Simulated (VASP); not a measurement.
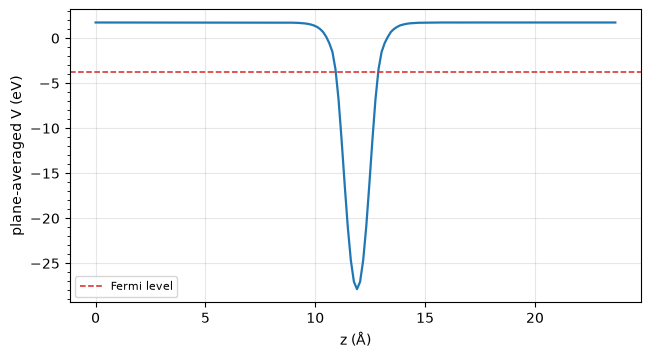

Figure. Rh. Plane average of the electrostatic potential (local pseudopotential plus Hartree) felt by an electron across the slab.

Level of theory: Kohn-Sham DFT of a periodic cell, PBE, VASP PAW PBE potentials, recommended in VASP.

In a PAW calculation such maps are meaningful between the atoms, not at the nuclei.

```
Rh
1.0
     2.42653    0.12310    0.00000
    -0.28935    2.41236    0.00000
     0.00000    0.00000   23.80000
Rh
1
Cartesian
  1.0686 1.2677 7.0001
```

How far above the Fermi level of the calculation is the vacuum level?

Answer. 5.5 eV.

How thick is the slab, and how wide the vacuum?

Answer. The outermost nuclei are 0.0 Å apart, in 1 atomic plane; the rest of the cell's height, 23.8 Å, is vacuum.

Time and hardware: the VASP run behind this took 61 s on one MPI rank of AMD EPYC 7R13 (Zen 3). The command was `mpirun -np 1 vasp_std > vasp.out`. The host was shared with other jobs.
